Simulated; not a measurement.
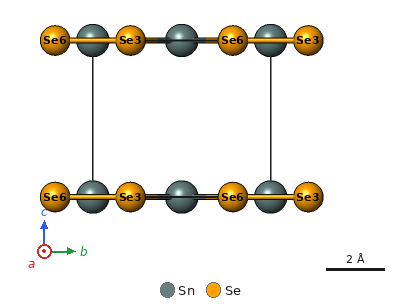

This is the input geometry for a relaxation of a crystal of SnSe2 (a generated structure, set up in P4/mmm) (coarse preliminary run). Style: ball-and-stick. Shown: the cell of the calculation, along the a axis.

Theory: DFT PBE, scalar-relativistic, plane waves, PAW.

Input file:
```yaml
crystal:
  lattice:
    - [6.18405999, 0.0, 0.0]
    - [0.0, 6.18405999, 0.0]
    - [0.0, 0.0, 5.44476463]
  atoms:
    - { symbol: Sn, position: [0.0, 0.0, 0.0] }
    - { symbol: Sn, position: [0.5, 0.5, 0.0] }
    - { symbol: Se, position: [0.21203421, 0.21203421, 0.0] }
    - { symbol: Se, position: [0.78796579, 0.78796579, 0.0] }
    - { symbol: Se, position: [0.78796579, 0.21203421, 0.0] }
    - { symbol: Se, position: [0.21203421, 0.78796579, 0.0] }
basis:
  ecutwfc: 420
kpoints:
  mp_grid: { grid: [4, 4, 4] }
hamiltonian:
  xc: pbe
scf:
  occupations: { method: gaussian, width: 0.1 }
  lower_state_search: "off"
output:
  forces: true
  stress: true
  eigenvalues: true
relax:
  adjacent_minimum: "off"
  f_tol: 0.04
  max_steps: 70
  cell: { stress_tol: 0.4 }
```

Launched with:
```bash
dft run input.yaml --threads 1 --pin off --max-ram 2560MiB --backend cpu --events-out ev --progress --plain --runs-dir out
```

What does the optimiser find from here?

Answer. Over 6 accepted moves (8 points after the start) the energy falls by 28.841 eV per cell of the calculation. Largest force component: 21 eV/Å at the start, 0.00058 eV/Å at the end. The pressure goes from 67.09 to 0.07 GPa. The SCF was repeated twice at an unchanged geometry on a basis and grid sized afresh for the cell, which shifted the energy by 0.122 eV per cell of the calculation at most. The largest moves relative to the cell, 0.40 Å, are those of Se3, Se4, Se5 and Se6. Se4 goes along [−1 −1 0]. Sn stays in place. The drawn cell changes as follows: a = b 6.184 → 7.453 Å (+20.5 %), c 5.445 → 5.705 Å (+4.8 %); the volume changes by +52.2 %. Near-neighbour distances that change, for instance: Se3–Se5 2.622 → 3.727 Å, Sn1–Se3 1.854 → 2.635 Å, Sn2–Se3 2.518 → 2.635 Å. The space group stays P4/mmm (No. 123). The run took 3 min on 1 thread of Arm Neoverse V2, on a shared host, peak memory 0.62 GiB.

The structure at the end:

```xyz
6
Lattice="7.4535 0.0000 0.0000 0.0000 7.4535 0.0000 0.0000 0.0000 5.7046" Properties=species:S:1:pos:R:3 pbc="T T T"
Sn    7.4535    7.4535    0.0000
Sn    3.7267    3.7267    0.0000
Se    1.8634    1.8634    0.0000
Se    5.5900    5.5900    0.0000
Se    5.5900    1.8634    0.0000
Se    1.8634    5.5900    0.0000
```

The end point in the same view:

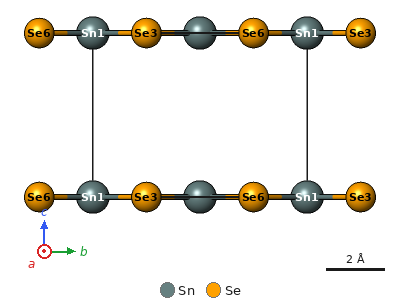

Limits of the set-up: without a dispersion correction the spacing of layers or molecules that only dispersion holds together is unreliable.
